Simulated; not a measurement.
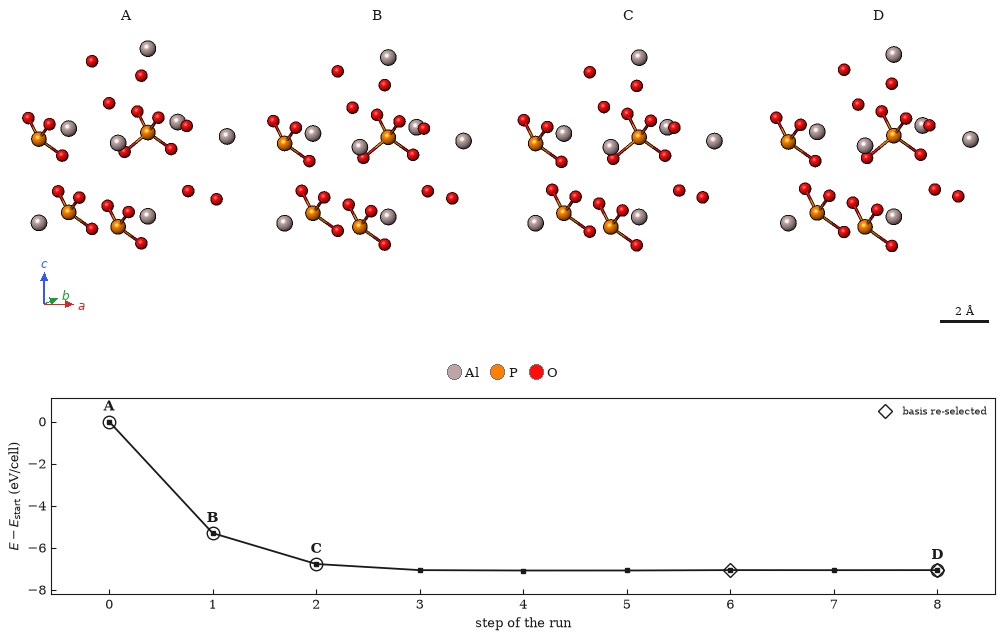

Frames of a relaxation of crystalline AlPO4 (built on the KBH4-216 type type), marked on the history of the run. Style: ball-and-stick. Shown: the atoms within 5.0 Å of the atom that moves most (axes of the conventional cell (4 times the calculation's cell)), slightly off an axis. Lengths and directions refer to the drawn axes.

All numbers below come from DFT, PBEsol, plane waves, PAW. Set-up: plane-wave cutoff 420 eV; k-point mesh 6 × 6 × 6; occupations fermi dirac; smearing width 0.03 eV; no spin polarisation; cell and atoms relaxed; force threshold 0.01 eV/Å; at most 120 steps.

> Describe the path.

The largest moves relative to the cell, 0.25 Å, are those of O atoms. Al and P stay in place. The volume changes by −9.4 %, with a = b = c 7.192 → 6.959 Å (−3.2 %). Near-neighbour distances that change, for instance: O–P 1.331 → 1.535 Å. The space group stays F-43m (No. 216). The energy falls by 7.064 eV per cell of the calculation in 6 accepted moves (8 points after the start). The largest force component goes from 11 to 0.00079 eV/Å. Pressure: 55.91 GPa at the start and −0.03 GPa at the end. At 2 points the geometry stayed and the basis and grid were re-selected for the new cell (energy shift of 18.2 meV per cell of the calculation at most each time). From step 0 to 1: O atoms move most (0.15 Å), volume −14.0 %, energy −5.303 eV per cell of the calculation. From step 1 to 2: O atoms move most (0.06 Å), volume −0.1 %, energy −1.468 eV per cell of the calculation. From step 2 to 8: O atoms move most (0.03 Å), volume +5.5 %, energy −0.292 eV per cell of the calculation.

The PBEsol relaxation behind this (6 atoms in its input) needed 9.3 s on 2 threads of AMD EPYC 7R13 (Zen 3), with a peak memory of 0.61 GiB. Launch command: `dft run input.yaml --threads 2 --pin off --max-ram 20275MiB --backend cpu --events-out ev --progress --plain --runs-dir out`. The host was shared, so the time is rough. The program was a development build.
